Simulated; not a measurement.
**YAs: response at fixed volumes**

This session takes YAs and sets out to find the volume at zero pressure and see how it responds at chosen volumes.

Program: an electronic-structure code. Level of theory: DFT LDA, scalar-relativistic, plane waves, PAW. These are calculated values, not measurements.

## (1) The system as given

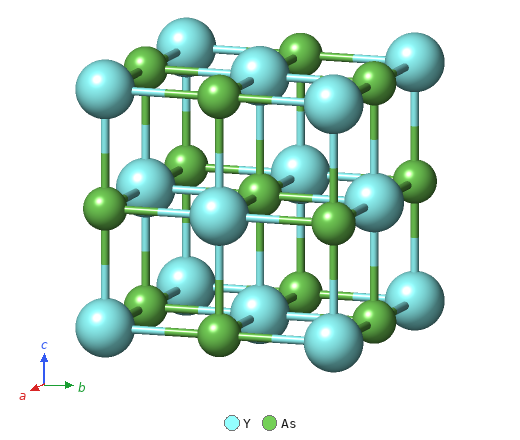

The starting structure, seen slightly off an axis (yttrium light teal, arsenic green). Atoms on the faces are drawn again on the opposite ones. The cell drawn here is the conventional one.

Coordinates:

```xyz
2
Lattice="0.0000 2.9000 2.9000 2.9000 0.0000 2.9000 2.9000 2.9000 0.0000" Properties=species:S:1:pos:R:3 pbc="T T T"
Y     0.0000    0.0000    0.0000
As    2.9000    2.9000    2.9000
```

This is a trial structure built by rule; it need not be a known or stable form of this composition.

This is a trial structure, the rocksalt prototype, and another one may lie lower.

## (2) Coarse point 1 of the search for the rest volume

input.yaml reads:

```yaml
crystal:
  lattice:
    - [0.0, 2.9, 2.9]
    - [2.9, 0.0, 2.9]
    - [2.9, 2.9, 0.0]
  atoms:
    - { symbol: "Y", position: [0.0, 0.0, 0.0] }
    - { symbol: As, position: [0.5, 0.5, 0.5] }
basis:
  ecutwfc: 420
kpoints:
  mp_grid: { grid: [6, 6, 6] }
hamiltonian:
  xc: lda
scf:
  occupations: { method: gaussian, width: 0.05 }
output:
  forces: true
  stress: true
  eigenvalues: true
```

Launch:

```bash
$ dft run input.yaml --threads 1 --pin off --max-ram 1228MiB --backend cpu --events-out ev --progress --plain --runs-dir out
```

Output:

```text
[... 31 lines left out ...]
SCF 1 converged in 6 iterations: F = -8522.446348 eV  dr2 = 2.87e-9
SCF converged after 6 iterations
Free energy (F): -8522.446348 eV
Harris-Foulkes:  -8522.446348 eV  (|F-HF|=1.60e-10)
Internal energy: -8522.446267 eV  (E = F + TS)
E sigma→0 (E₀):  -8522.446307 eV
Entropy (-TS):   -0.000081 eV (-0.041 meV/atom)
Fermi energy:    10.118712 eV
--- Per-component energies (eV) ---
  E_band       = -327.306994
  E_kinetic    = 410.511929
  E_local      = -2339.008443  (includes V_loc(G=0)·N_el)
  E_nonlocal   = -611.934246
  E_hartree    = 1161.532614
  E_xc         = -252.181670
  E_vxc        = -280.109315  (∫ρ·V_xc dr)
  E_paw        = -4478.138729  (= ΣΔE_a)
  E_vpaw       = 170.167632  (= ΣTr[D̂ρ^β])
  E_aug_tail   = 0.000011  (compensation charges beyond the density's cutoff)
  E_ewald      = -2415.632550
  E_core_change = 2.404816  (= ΣΔE_core)
  E_smearing   = -0.000081  (= −TS)
  E_closure    = -0.000000  (closes the sum)
  Σ components = -8522.446348   (vs F -8522.446348, Δ=0.00e0)
--- Forces (eV/Å), atoms counted from 1 ---
  atom   1  Y     -0.00000000     0.00000000     0.00000000
  atom   2  As     0.00000000    -0.00000000     0.00000000
  max |Σ_I F_I| component: 1.12e-30 eV/Å
--- Stress (GPa, compression-positive) ---
       -4.079062      -0.000000       0.000000
       -0.000000      -4.079062       0.000000
        0.000000       0.000000      -4.079062
  P = ⅓ Tr σ = -4.0791 GPa (-40.791 kbar)
--- Band table (eV; the first three rows and the last of 16) ---
  k-point 0: bands = ["-31.9301", "-24.1693", "-24.1693", "-24.1544", "-24.1544", "-24.1544", "-11.9157", "-11.9157", "-11.9157", "-0.6473", "10.8555", "10.8555", "10.8555", "11.6791", "11.6791", "11.6791", "12.4801"]
  k-point 1: bands = ["-31.9269", "-24.1695", "-24.1695", "-24.1543", "-24.1542", "-24.1542", "-11.9713", "-11.9190", "-11.9190", "-0.3505", "8.9321", "9.7219", "9.7219", "12.1521", "12.1521", "12.1558", "14.0425"]
  k-point 2: bands = ["-31.9203", "-24.1699", "-24.1699", "-24.1542", "-24.1538", "-24.1538", "-12.0792", "-11.9257", "-11.9257", "0.3430", "6.8911", "8.6981", "8.6981", "12.7722", "13.1749", "13.1749", "16.1742"]
  k-point 15: bands = ["-31.9135", "-24.1693", "-24.1677", "-24.1544", "-24.1535", "-24.1530", "-12.0608", "-12.0095", "-11.9881", "0.4725", "7.7465", "8.3565", "8.3722", "11.8881", "14.0126", "14.0400", "14.7388"]
```

Run time: 0.68 s. Hardware: 1 thread of Intel Xeon 6975P-C (Granite Rapids), shared host; peak memory 0.36 GiB.

## (3) Coarse point 2 of the search for the rest volume

Edit input.yaml of step 2 so:

```diff
@@ -2,5 +2,5 @@
   lattice:
-    - [0.0, 2.9, 2.9]
-    - [2.9, 0.0, 2.9]
-    - [2.9, 2.9, 0.0]
+    - [0.0, 2.8667613791, 2.8667613791]
+    - [2.8667613791, 0.0, 2.8667613791]
+    - [2.8667613791, 2.8667613791, 0.0]
   atoms:
```

Launch:

```bash
$ dft run input.yaml --threads 1 --pin off --max-ram 1228MiB --backend cpu --events-out ev --progress --plain --runs-dir out
```

Output:

```text
[... 31 lines left out ...]
SCF 1 converged in 6 iterations: F = -8522.475236 eV  dr2 = 2.79e-9
SCF converged after 6 iterations
Free energy (F): -8522.475236 eV
Harris-Foulkes:  -8522.475236 eV  (|F-HF|=1.46e-10)
Internal energy: -8522.474597 eV  (E = F + TS)
E sigma→0 (E₀):  -8522.474916 eV
Entropy (-TS):   -0.000639 eV (-0.319 meV/atom)
Fermi energy:    10.549097 eV
--- Per-component energies (eV) ---
  E_band       = -314.858149
  E_kinetic    = 412.018758
  E_local      = -2296.548798  (includes V_loc(G=0)·N_el)
  E_nonlocal   = -611.877949
  E_hartree    = 1146.137922
  E_xc         = -252.835709
  E_vxc        = -280.957205  (∫ρ·V_xc dr)
  E_paw        = -4478.133083  (= ΣΔE_a)
  E_vpaw       = 170.231113  (= ΣTr[D̂ρ^β])
  E_aug_tail   = 0.000011  (compensation charges beyond the density's cutoff)
  E_ewald      = -2443.640564
  E_core_change = 2.404816  (= ΣΔE_core)
  E_smearing   = -0.000639  (= −TS)
  E_closure    = -0.000000  (closes the sum)
  Σ components = -8522.475236   (vs F -8522.475236, Δ=0.00e0)
--- Forces (eV/Å), atoms counted from 1 ---
  atom   1  Y     -0.00000000    -0.00000000    -0.00000000
  atom   2  As     0.00000000    -0.00000000     0.00000000
  max |Σ_I F_I| component: 1.58e-30 eV/Å
--- Stress (GPa, compression-positive) ---
       -1.432175      -0.000000       0.000000
       -0.000000      -1.432175      -0.000000
       -0.000000       0.000000      -1.432175
  P = ⅓ Tr σ = -1.4322 GPa (-14.322 kbar)
--- Band table (eV; the first three rows and the last of 16) ---
  k-point 0: bands = ["-31.3312", "-23.7193", "-23.7193", "-23.7030", "-23.7030", "-23.7030", "-11.3266", "-11.3266", "-11.3266", "-0.3110", "11.3584", "11.3584", "11.3584", "12.1390", "12.1390", "12.1390", "12.9891"]
  k-point 1: bands = ["-31.3272", "-23.7196", "-23.7196", "-23.7029", "-23.7028", "-23.7028", "-11.3918", "-11.3303", "-11.3303", "0.0073", "9.3817", "10.1656", "10.1656", "12.6345", "12.6345", "12.6617", "14.6281"]
  k-point 2: bands = ["-31.3192", "-23.7200", "-23.7200", "-23.7028", "-23.7023", "-23.7023", "-11.5178", "-11.3377", "-11.3377", "0.7530", "7.2773", "9.1021", "9.1021", "13.2996", "13.7069", "13.7069", "16.8524"]
  k-point 15: bands = ["-31.3111", "-23.7193", "-23.7172", "-23.7030", "-23.7019", "-23.7013", "-11.4947", "-11.4352", "-11.4107", "0.8662", "8.1723", "8.7794", "8.7899", "12.3728", "14.6197", "14.6272", "15.3649"]
```

Run time: 0.65 s. Hardware: 1 thread of Intel Xeon 6975P-C (Granite Rapids), shared host; peak memory 0.35 GiB.

## (4) Coarse point 3 of the search for the rest volume

Edit input.yaml of step 3 so:

```diff
@@ -2,5 +2,5 @@
   lattice:
-    - [0.0, 2.8667613791, 2.8667613791]
-    - [2.8667613791, 0.0, 2.8667613791]
-    - [2.8667613791, 2.8667613791, 0.0]
+    - [0.0, 2.8508602496, 2.8508602496]
+    - [2.8508602496, 0.0, 2.8508602496]
+    - [2.8508602496, 2.8508602496, 0.0]
   atoms:
```

Launch:

```bash
$ dft run input.yaml --threads 1 --pin off --max-ram 1228MiB --backend cpu --events-out ev --progress --plain --runs-dir out
```

Output:

```text
[... 31 lines left out ...]
SCF 1 converged in 6 iterations: F = -8522.478855 eV  dr2 = 3.75e-9
SCF converged after 6 iterations
Free energy (F): -8522.478855 eV
Harris-Foulkes:  -8522.478855 eV  (|F-HF|=8.73e-10)
Internal energy: -8522.477645 eV  (E = F + TS)
E sigma→0 (E₀):  -8522.478250 eV
Entropy (-TS):   -0.001210 eV (-0.605 meV/atom)
Fermi energy:    10.761383 eV
--- Per-component energies (eV) ---
  E_band       = -308.779398
  E_kinetic    = 412.764455
  E_local      = -2275.896598  (includes V_loc(G=0)·N_el)
  E_nonlocal   = -611.849990
  E_hartree    = 1138.652197
  E_xc         = -253.155134
  E_vxc        = -281.371128  (∫ρ·V_xc dr)
  E_paw        = -4478.127041  (= ΣΔE_a)
  E_vpaw       = 170.269524  (= ΣTr[D̂ρ^β])
  E_aug_tail   = 0.000011  (compensation charges beyond the density's cutoff)
  E_ewald      = -2457.270361
  E_core_change = 2.404816  (= ΣΔE_core)
  E_smearing   = -0.001210  (= −TS)
  E_closure    = -0.000000  (closes the sum)
  Σ components = -8522.478855   (vs F -8522.478855, Δ=0.00e0)
--- Forces (eV/Å), atoms counted from 1 ---
  atom   1  Y     -0.00000000     0.00000000     0.00000000
  atom   2  As     0.00000000     0.00000000    -0.00000000
  max |Σ_I F_I| component: 1.97e-30 eV/Å
--- Stress (GPa, compression-positive) ---
       -0.045790      -0.000000      -0.000000
        0.000000      -0.045790       0.000000
       -0.000000       0.000000      -0.045790
  P = ⅓ Tr σ = -0.0458 GPa (-0.458 kbar)
--- Band table (eV; the first three rows and the last of 16) ---
  k-point 0: bands = ["-31.0357", "-23.5028", "-23.5028", "-23.4858", "-23.4858", "-23.4858", "-11.0360", "-11.0360", "-11.0360", "-0.1466", "11.6050", "11.6050", "11.6050", "12.3654", "12.3654", "12.3654", "13.2399"]
  k-point 1: bands = ["-31.0314", "-23.5031", "-23.5031", "-23.4857", "-23.4855", "-23.4855", "-11.1064", "-11.0399", "-11.0399", "0.1826", "9.6024", "10.3833", "10.3833", "12.8720", "12.8720", "12.9106", "14.9164"]
  k-point 2: bands = ["-31.0227", "-23.5036", "-23.5036", "-23.4855", "-23.4851", "-23.4851", "-11.2421", "-11.0476", "-11.0476", "0.9545", "7.4676", "9.3003", "9.3003", "13.5590", "13.9689", "13.9689", "17.1865"]
  k-point 15: bands = ["-31.0138", "-23.5028", "-23.5004", "-23.4858", "-23.4846", "-23.4840", "-11.2164", "-11.1524", "-11.1263", "1.0581", "8.3835", "8.9874", "8.9960", "12.6117", "14.9054", "14.9305", "15.6742"]
```

It took 0.6 s on 1 thread of Intel Xeon 6975P-C (Granite Rapids), shared host; peak memory 0.35 GiB.

Symmetry fixes shape and atoms, so only the volume is sought, on a coarse mesh:

| try | volume (Å³/atom) | pressure (GPa) |
| --- | --- | --- |
| 1 | 24.389 | -4.08 |
| 2 | 23.560 | -1.43 |
| 3 | 23.170 | -0.05 |

## (5) Single point at 1.042 V0

input.yaml reads:

```yaml
crystal:
  lattice:
    - [0.0, 2.8902, 2.8902]
    - [2.8902, 0.0, 2.8902]
    - [2.8902, 2.8902, 0.0]
  atoms:
    - { symbol: "Y", position: [0.0, 0.0, 0.0] }
    - { symbol: As, position: [0.5, 0.5, 0.5] }
basis:
  ecutwfc: 420
kpoints:
  mp_grid: { grid: [12, 12, 12] }
hamiltonian:
  xc: lda
scf:
  occupations: { method: fermi_dirac, width: 0.15 }
output:
  forces: true
  stress: true
  eigenvalues: true
```

Launch:

```bash
$ dft run input.yaml --threads 1 --pin off --max-ram 1228MiB --backend cpu --events-out ev --progress --plain --runs-dir out
```

Output:

```text
Warning: RAYON_NUM_THREADS=1 ignored (pool sized by the plan → 1); use --threads N
band count auto-derived: 18 (N_el = 26.0; filled up to band 13; 17 by the electrons, moments and atoms)
Engine: dft, x86_64-unknown-linux-gnu
Pseudopotentials: kind: paw
Pseudopotential: Y, paw, valence charge 11, recommended cutoff 420 eV (normal), Y.paw
Pseudopotential: As, paw, valence charge 15, recommended cutoff 420 eV (normal), As.paw
Functional definition: SPW92
  exchange = slater_x
  correlation = pw_c
Crystal: 2 atoms, lattice volume = 48.285 Å³
Basis set: ecut = 420 eV, 941 PW (Γ)
Bands: 18, of which v1, the nominal top of the filled ones, is band 13 counted from 1 (12 counted from 0)
Symmetry: 48 space group operations
Space group: Fm-3m (ITA 225), of the structure as read, at distance tolerance 3.6e-5 Å
k-points: 72 of 1728
Non-local potential: Y, projectors of the file, l = 0: 3, l = 1: 2, l = 2: 2, l = 3: 1
Non-local potential: As, projectors of the file, l = 0: 2, l = 1: 2, l = 2: 3, l = 3: 1
PAW form: soft (Blöchl's): semilocal exchange-correlation on the pseudo side does not see the compensation charge
PAW frozen core: Y, regenerated for the run's functional, and the local potential with it (the file was generated under x = pbe(κ = 0.804, μ = 0.2195149727645171), c = pbe(β = 0.06672455060314922))
PAW frozen core: As, regenerated for the run's functional, and the local potential with it (the file was generated under x = pbe(κ = 0.804, μ = 0.2195149727645171), c = pbe(β = 0.06672455060314922))
PAW one-centre angular grid: Y, 590 points (default); XC on 64 Gauss nodes
PAW one-centre angular grid: As, 590 points (default); XC on 64 Gauss nodes
Initial density: superposition of atomic densities (neutral atoms: chi_scale 0, normalization atom), corrected by the library's trained network
Initial wavefunctions: pseudopotential atomic-orbital guess
Functional: x = slater, c = lda
SCF iter   1: F=—  HF=-8522.475436 eV  |F-HF|=—  |Δ(HF+E_count)|=         —  Δρ=4.90e-3  dr2=4.11e-3  ethr=1.77e-3  ⟨swp⟩=5.7  Hψ=6119  notcnv=0
preconditioner: auto → Kerker (q_TF=auto, 2.461 Å⁻¹)  [metal: Δε(μ)=0.184 eV  Ē_g=7.827 eV  σ=0.150 eV  W_gap=0.29  n_scr=14 (ndim 8)  ℏωp=15.1 eV  f_vac=0.000  D(μ)=0.25/eV (n_scr^D=0)]
SCF iter   2: F=—  HF=-8522.473832 eV  |F-HF|=—  |Δ(HF+E_count)|=   1.60e-3  Δρ=2.67e-3  dr2=1.33e-3  ethr=1.58e-5  ⟨swp⟩=2.4  Hψ=2534  notcnv=0
SCF iter   3: F=—  HF=-8522.473604 eV  |F-HF|=—  |Δ(HF+E_count)|=   2.28e-4  Δρ=3.75e-4  dr2=5.68e-5  ethr=5.10e-6  ⟨swp⟩=2.7  Hψ=2201  notcnv=0
SCF iter   4: F=—  HF=-8522.473593 eV  |F-HF|=—  |Δ(HF+E_count)|=   1.07e-5  Δρ=1.40e-4  dr2=7.98e-6  ethr=2.18e-7  ⟨swp⟩=2.0  Hψ=1798  notcnv=0
SCF iter   5: F=—  HF=-8522.473591 eV  |F-HF|=—  |Δ(HF+E_count)|=   2.69e-6  Δρ=2.74e-5  dr2=5.15e-7  ethr=3.07e-8  ⟨swp⟩=2.0  Hψ=2153  notcnv=0
SCF iter   6: F=-8522.473590 eV  HF=-8522.473590 eV  |F-HF|=2.65e-8  |Δ(HF+E_count)|=   3.75e-7  Δρ=1.02e-5  dr2=6.71e-8  ethr=3.85e-10  ⟨swp⟩=5.4  Hψ=5662  notcnv=0
SCF 1 converged in 6 iterations: F = -8522.473590 eV  dr2 = 6.71e-8
SCF converged after 6 iterations
Free energy (F): -8522.473590 eV
Harris-Foulkes:  -8522.473590 eV  (|F-HF|=2.65e-8)
Internal energy: -8522.453073 eV  (E = F + TS)
E sigma→0 (E₀):  -8522.463332 eV
Entropy (-TS):   -0.020517 eV (-10.259 meV/atom)
Fermi energy:    10.456941 eV
--- Per-component energies (eV) ---
  E_band       = -324.009435
  E_kinetic    = 410.876860
  E_local      = -2326.208888  (includes V_loc(G=0)·N_el)
  E_nonlocal   = -611.904637
  E_hartree    = 1156.675768
  E_xc         = -252.342456
  E_vxc        = -280.317501  (∫ρ·V_xc dr)
  E_paw        = -4478.131146  (= ΣΔE_a)
  E_vpaw       = 170.196170  (= ΣTr[D̂ρ^β])
  E_aug_tail   = 0.000012  (compensation charges beyond the density's cutoff)
  E_ewald      = -2423.823401
  E_core_change = 2.404816  (= ΣΔE_core)
  E_smearing   = -0.020517  (= −TS)
  E_closure    = 0.000000  (closes the sum)
  Σ components = -8522.473590   (vs F -8522.473590, Δ=0.00e0)
--- Forces (eV/Å), atoms counted from 1 ---
  atom   1  Y     -0.00000000     0.00000000    -0.00000000
  atom   2  As     0.00000000     0.00000000     0.00000000
  max |Σ_I F_I| component: 4.24e-30 eV/Å
--- Stress (GPa, compression-positive) ---
       -3.531382      -0.000000      -0.000000
       -0.000000      -3.531382       0.000000
       -0.000000       0.000000      -3.531382
  P = ⅓ Tr σ = -3.5314 GPa (-35.314 kbar)
--- Band table (eV; the first three rows and the last of 72) ---
  k-point 0: bands = ["-31.7442", "-24.0714", "-24.0714", "-24.0560", "-24.0560", "-24.0560", "-11.7334", "-11.7334", "-11.7334", "-0.5655", "10.9856", "10.9856", "10.9856", "11.8171", "11.8171", "11.8172", "12.6313", "12.6313"]
  k-point 1: bands = ["-31.7433", "-24.0715", "-24.0715", "-24.0559", "-24.0559", "-24.0559", "-11.7492", "-11.7343", "-11.7343", "-0.4869", "10.2259", "10.5298", "10.5298", "11.9811", "11.9811", "12.0970", "13.1554", "13.1554"]
  k-point 2: bands = ["-31.7407", "-24.0716", "-24.0716", "-24.0559", "-24.0558", "-24.0558", "-11.7918", "-11.7369", "-11.7369", "-0.2630", "9.0532", "9.8410", "9.8410", "12.2965", "12.2965", "12.3036", "14.2103", "14.2103"]
  k-point 71: bands = ["-31.7265", "-24.0716", "-24.0697", "-24.0555", "-24.0555", "-24.0545", "-11.8583", "-11.8583", "-11.8108", "0.6339", "8.0946", "8.0946", "8.1431", "13.2172", "13.2172", "14.2797", "14.9312", "15.1946"]
```

Wall time 1.9 s (1 thread of Intel Xeon 6975P-C (Granite Rapids), shared host); peak memory 0.41 GiB.

## (6) A further run, with the input changed

Edit input.yaml of step 5 so:

```diff
@@ -9,3 +9,3 @@
 basis:
-  ecutwfc: 420
+  ecutwfc: "120 eV"
 kpoints:
@@ -16,5 +16,6 @@
   occupations: { method: fermi_dirac, width: 0.15 }
+  max_iter: 50
 output:
   forces: true
+  eigenvalues: true
   stress: true
-  eigenvalues: true
```

Launch:

```bash
$ dft run input.yaml --threads 1 --pin off --max-ram 1228MiB --backend cpu --events-out ev --progress --plain --runs-dir out
```

Output:

```text
Warning: basis.ecutwfc = 120 eV is below the records' recommended 420 eV, and the density's cutoff is lower with it unless basis.ecutrho_ratio is high enough to keep the records' density cutoff: compare with a run at a higher cutoff
Warning: RAYON_NUM_THREADS=1 ignored (pool sized by the plan → 1); use --threads N
band count auto-derived: 18 (N_el = 26.0; filled up to band 13; 17 by the electrons, moments and atoms)
[... 7 set-up lines as earlier in the session ...]
Crystal: 2 atoms, lattice volume = 48.285 Å³
Basis set: ecut = 120 eV, 137 PW (Γ)
Bands: 18, of which v1, the nominal top of the filled ones, is band 13 counted from 1 (12 counted from 0)
[... 2 set-up lines as earlier in the session ...]
k-points: 72 of 1728
[... 10 set-up lines as earlier in the session ...]
SCF iter   1: F=—  HF=-8471.441560 eV  |F-HF|=—  |Δ(HF+E_count)|=         —  Δρ=1.63e-1  dr2=6.99e0  ethr=1.77e-3  ⟨swp⟩=4.2  Hψ=5954  notcnv=0
preconditioner: auto → Kerker (q_TF=auto, 2.461 Å⁻¹)  [metal: Δε(μ)=0.178 eV  Ē_g=8.793 eV  σ=0.150 eV  W_gap=0.28  n_scr=14 (ndim 8)  ℏωp=15.1 eV  f_vac=0.009  D(μ)=0.16/eV (n_scr^D=0)]
SCF iter   2: F=—  HF=-8456.103176 eV  |F-HF|=—  |Δ(HF+E_count)|=    1.53e1  Δρ=8.93e-2  dr2=2.27e0  ethr=1.77e-3  ⟨swp⟩=3.0  Hψ=3724  notcnv=0
preconditioner: auto → none  [insulator: Δε(μ)=0.493 eV  Ē_g=9.319 eV  σ=0.150 eV  W_gap=0.68  n_scr=14 (ndim 8)  ℏωp=15.1 eV  f_vac=0.009  D(μ)=0.03/eV (n_scr^D=0)  ε∞_Penn≈3.6]
SCF iter   3: F=—  HF=-8452.955908 eV  |F-HF|=—  |Δ(HF+E_count)|=    3.15e0  Δρ=2.95e-2  dr2=9.77e-1  ethr=1.77e-3  ⟨swp⟩=3.1  Hψ=3004  notcnv=0  defer=1
SCF iter   4: F=—  HF=-8452.617263 eV  |F-HF|=—  |Δ(HF+E_count)|=   3.39e-1  Δρ=6.48e-3  dr2=7.35e-3  ethr=1.77e-3  ⟨swp⟩=2.1  Hψ=2030  notcnv=0  defer=1
SCF iter   5: F=—  HF=-8452.610425 eV  |F-HF|=—  |Δ(HF+E_count)|=   6.84e-3  Δρ=9.65e-4  dr2=9.55e-4  ethr=2.83e-5  ⟨swp⟩=2.0  Hψ=2000  notcnv=0  defer=1
SCF iter   6: F=—  HF=-8452.610069 eV  |F-HF|=—  |Δ(HF+E_count)|=   3.56e-4  Δρ=1.51e-4  dr2=1.76e-5  ethr=3.67e-6  ⟨swp⟩=2.0  Hψ=1523  notcnv=0  defer=1
SCF iter   7: F=—  HF=-8452.610067 eV  |F-HF|=—  |Δ(HF+E_count)|=   1.94e-6  Δρ=1.79e-5  dr2=1.63e-7  ethr=6.79e-8  ⟨swp⟩=2.0  Hψ=1533  notcnv=0  defer=1
SCF iter   8: F=-8452.610067 eV  HF=-8452.610067 eV  |F-HF|=2.86e-10  |Δ(HF+E_count)|=   3.21e-8  Δρ=8.12e-7  dr2=3.76e-10  ethr=3.85e-10  ⟨swp⟩=4.3  Hψ=4250  notcnv=0
SCF 1 converged in 8 iterations: F = -8452.610067 eV  dr2 = 3.76e-10
SCF converged after 8 iterations
Free energy (F): -8452.610067 eV
Harris-Foulkes:  -8452.610067 eV  (|F-HF|=2.86e-10)
Internal energy: -8452.602071 eV  (E = F + TS)
E sigma→0 (E₀):  -8452.606069 eV
Entropy (-TS):   -0.007996 eV (-3.998 meV/atom)
Fermi energy:    10.329025 eV
--- Per-component energies (eV) ---
  E_band       = -473.156604
  E_kinetic    = 452.079616
  E_local      = -2250.269249  (includes V_loc(G=0)·N_el)
  E_nonlocal   = -494.587903
  E_hartree    = 1086.376910
  E_xc         = -261.491010
  E_vxc        = -291.988849  (∫ρ·V_xc dr)
  E_paw        = -4563.275815  (= ΣΔE_a)
  E_vpaw       = -61.127960  (= ΣTr[D̂ρ^β])
  E_aug_tail   = -0.016035  (compensation charges beyond the density's cutoff)
  E_ewald      = -2423.823401
  E_core_change = 2.404816  (= ΣΔE_core)
  E_smearing   = -0.007996  (= −TS)
  E_closure    = 0.000000  (closes the sum)
  Σ components = -8452.610067   (vs F -8452.610067, Δ=0.00e0)
--- Forces (eV/Å), atoms counted from 1 ---
  atom   1  Y     -0.00000000     0.00000000    -0.00000000
  atom   2  As     0.00000000    -0.00000000     0.00000000
  max |Σ_I F_I| component: 3.84e-29 eV/Å
--- Stress (GPa, compression-positive) ---
       -2.924876      -0.000000       0.000000
       -0.000000      -2.924876      -0.000000
        0.000000      -0.000000      -2.924876
  P = ⅓ Tr σ = -2.9249 GPa (-29.249 kbar)
--- Band table (eV; the first three rows and the last of 72) ---
  k-point 0: bands = ["-37.0090", "-37.0090", "-37.0090", "-35.3937", "-35.3937", "-35.1423", "-12.9082", "-12.9082", "-12.9082", "-1.5729", "10.3311", "10.3311", "10.3311", "12.1470", "12.1470", "12.1470", "13.0398", "14.3973"]
  k-point 1: bands = ["-38.1343", "-38.1343", "-38.1236", "-38.0426", "-38.0426", "-35.3566", "-13.3724", "-13.3107", "-13.3107", "-1.5081", "9.6669", "10.0094", "10.0094", "12.1558", "12.1793", "12.1793", "13.5951", "13.7181"]
  k-point 2: bands = ["-38.1663", "-38.1663", "-37.7502", "-37.7502", "-37.0581", "-35.3091", "-13.3467", "-13.3467", "-13.1651", "-1.3091", "8.6222", "9.4441", "9.4441", "12.4664", "12.5357", "12.5357", "14.6498", "14.6498"]
  k-point 71: bands = ["-37.6623", "-37.3135", "-37.3135", "-36.6491", "-36.5594", "-35.0816", "-13.3689", "-13.0526", "-13.0526", "-0.6050", "7.7969", "7.9789", "7.9789", "13.3940", "13.3940", "14.8560", "15.6631", "15.8952"]
```

Wall time 0.68 s (1 thread of Intel Xeon 6975P-C (Granite Rapids), shared host); peak memory 0.3 GiB.

(Continued in part 2 of 2.)
